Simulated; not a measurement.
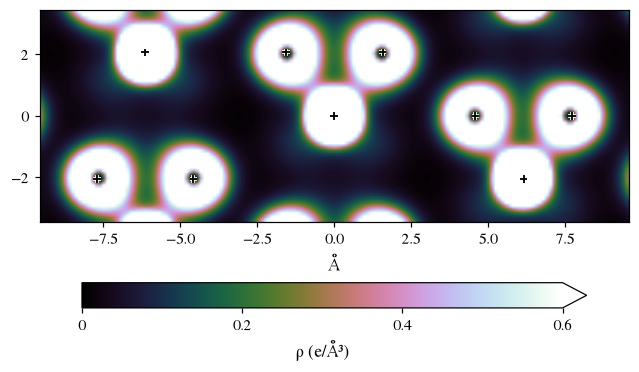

The valence electron density on a plane through atoms (crosses mark nuclei in the plane).

Method: DFT, r2SCAN, plane waves, PAW.

Candidates:
A. MgO, a = 2.82 Å, b = 2.82 Å, c = 7.41 Å, α = 90.00°, β = 90.00°, γ = 120.00°. Space group R-3m; started from the rocksalt prototype, which need not be the ambient phase; changed on purpose from its base cell (epitaxial 111 strain -5.2%); computed pressure about 18 GPa in this cell.
B. ZrS₂, a = 3.56 Å, b = 3.56 Å, c = 18.44 Å, α = 90.00°, β = 90.00°, γ = 120.00°. Space group R3m; started from the 3R (MoS2) bulk prototype, which need not be the ambient phase; changed on purpose from its base cell (uniaxial z strain -0.4%).

### Which system is this?

Candidate B: ZrS₂ on the (110) plane of the conventional cell, which holds Zr and S. Zr–S (2.58 Å): ρ at the midpoint is about 0.44 e/Å³.

Of two timed runs behind this (r2SCAN single point; inputs of 2 to 3 atoms), the shorter took 1.6 s of wall time and the longer 4.6 s, on 4 threads (processor not recorded). The program was a development build.
